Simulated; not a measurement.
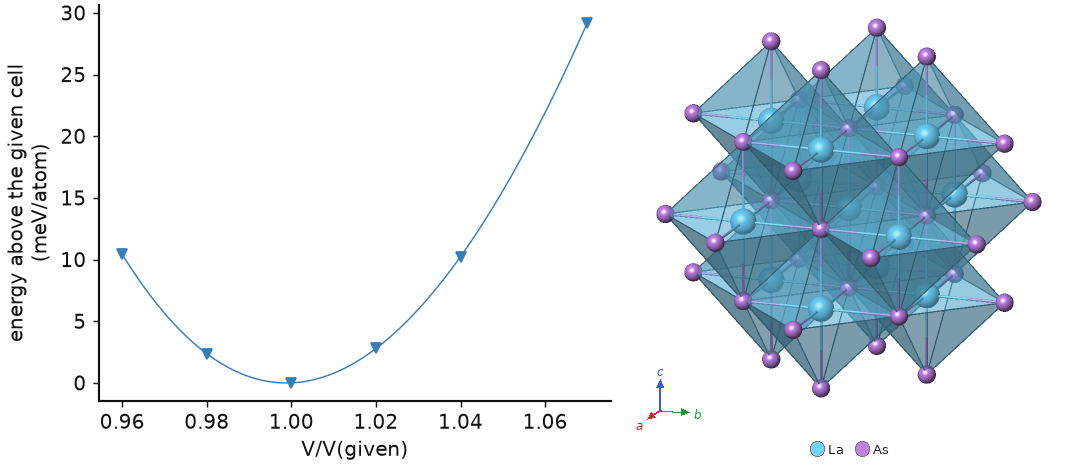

The plot gives the computed energy above the given cell against V/V(given) for LaAs, space group Fm-3m (No. 225) (cell built by us, not taken from a database). The conventional cell is drawn beside the plot.

The given structure:
```yaml
crystal:
  lattice:
    - [0.00000, 3.10198, 3.10198]
    - [3.10198, 0.00000, 3.10198]
    - [3.10198, 3.10198, 0.00000]
  atoms:
    - { symbol: La, position: [0.50000, 0.50000, 0.50000] }
    - { symbol: As, position: [0.00000, 0.00000, 0.00000] }
```

Calculation: plane-wave density functional theory, PAW datasets, Gaussian smearing 0.05 eV: equation of state, the given cell scaled in volume with shape and atoms relaxed at each volume (as far as symmetry leaves them free); third-order Birch-Murnaghan fit. Level: r2SCAN, no spin polarisation.

- PAW set: soft_2
- wave cutoff: 500 eV
- k mesh: 10×10×10

V(given) is 29.85 Å³/atom.

This calculation gives: equilibrium volume 29.81 Å³/atom and bulk modulus 69.4 GPa.

Now the level changes from r2SCAN to PBE, each curve being scaled from that level's own relaxed cell. The second calculation uses wave cutoff 420.0 eV. What happens?

The equilibrium volume hardly changes (29.81 and 29.72 Å³/atom) and the bulk modulus falls from 69.4 to 64.9 GPa (−6.5 %).

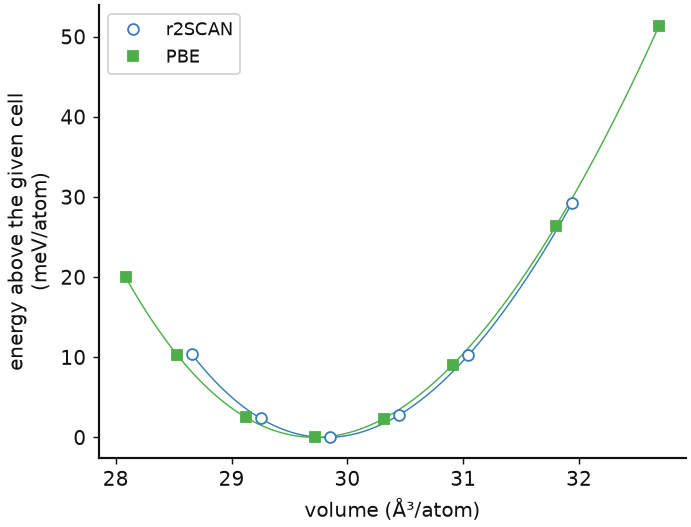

The two results together.

V0 and the bulk modulus come from third-order Birch–Murnaghan fits.

Wall time of the runs with 2 atoms in the input, where recorded: PBE single point (8 runs), 0.96 to 7.2 s each on 2 threads of Intel Xeon Platinum 8488C (Sapphire Rapids); r2SCAN single point (6 runs), 1.2 to 6.2 s each on 2 threads of AMD EPYC 9R45 (Zen 5). Launch command: `dft run input.yaml --threads 2 --pin off --max-ram 3072MiB --backend cpu --events-out ev --progress --plain --runs-dir out`. This isn't a like-for-like benchmark. The hosts were shared, and the program was a development build.
